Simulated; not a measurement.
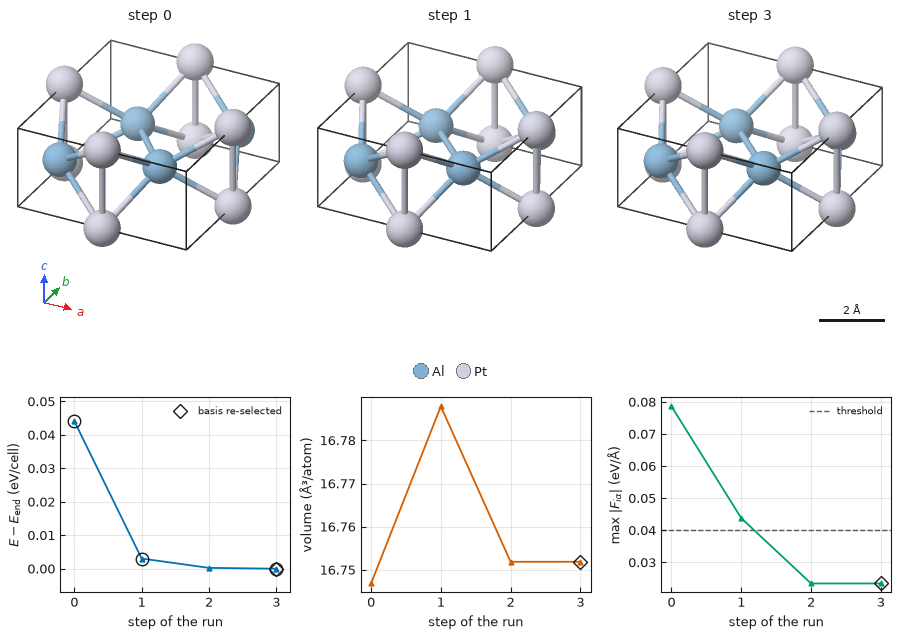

Frames of a relaxation of a crystal of Al₂Pt (a generated structure, set up in Pbam) (coarse preliminary run), marked on the history of the run. A ball-and-stick model of the cell of the calculation, seen from a free direction.

Theory: DFT PBE, scalar-relativistic, plane waves, PAW.

Input file:
```yaml
crystal:
  lattice:
    - [5.8488132202, 0.0, 0.0]
    - [0.0, 6.1985209772, 0.0]
    - [0.0, 0.0, 2.7715872774]
  atoms:
    - { symbol: Al, position: [0.6572247811, 0.3339035603, 0.5] }
    - { symbol: Al, position: [0.3427752189, 0.6660964397, 0.5] }
    - { symbol: Al, position: [0.1572247811, 0.1660964397, 0.5] }
    - { symbol: Al, position: [0.8427752189, 0.8339035603, 0.5] }
    - { symbol: Pt, position: [0.0, 0.5, 0.0] }
    - { symbol: Pt, position: [0.5, 0.0, 0.0] }
basis:
  ecutwfc: 420
kpoints:
  mp_grid: { grid: [4, 4, 6] }
hamiltonian:
  xc: pbe
scf:
  occupations: { method: gaussian, width: 0.1 }
  lower_state_search: "off"
output:
  forces: true
  stress: true
  eigenvalues: true
relax:
  adjacent_minimum: "off"
  f_tol: 0.04
  max_steps: 70
  cell: { stress_tol: 0.4 }
```

Command:
```bash
dft run input.yaml --threads 1 --pin off --max-ram 2560MiB --backend cpu --events-out ev --progress --plain --runs-dir out
```

**What happens along the run?**

Over 2 accepted moves (3 points after the start) the energy falls by 44.1 meV per cell of the calculation. The largest force component goes from 0.079 to 0.023 eV/Å. Pressure: 0.00 GPa at the start and 0.11 GPa at the end. At 1 point the geometry stayed and the basis and grid were re-selected for the new cell (energy shift of 0.3 meV per cell of the calculation at most each time). The largest moves relative to the cell, 0.042 Å, are those of Al1, Al2, Al3 and Al4. Al4 goes along [−2 1 0]. Pt stays in place. The drawn cell changes at constant volume: a 5.849 → 6.032 Å (+3.1 %), b 6.199 → 6.024 Å (−2.8 %), c 2.772 → 2.766 Å (−0.2 %). Near-neighbour distances that change, for instance: Al1–Al2 2.761 → 2.780 Å, Al1–Pt6 2.655 → 2.648 Å, Pt5–Pt5 2.772 → 2.766 Å, Al1–Al1 2.772 → 2.766 Å. The space group (tolerance 0.01 Å) goes from Pbam (No. 55) to P4/mbm (No. 127). The run took 21 s on 1 thread of Intel(R) Xeon(R) Processor @ 2.70GHz, on a shared host, peak memory 0.43 GiB. Energy changes below include the shifts from bases selected anew. From step 0 to 1: Al atoms move most (0.05 Å), volume +0.2 %, energy −41.1 meV per cell of the calculation. From step 1 to 3: volume −0.2 %, energy −3.0 meV per cell of the calculation.

Limits of the set-up: the k-point mesh may be coarse for a cell with partly filled bands.
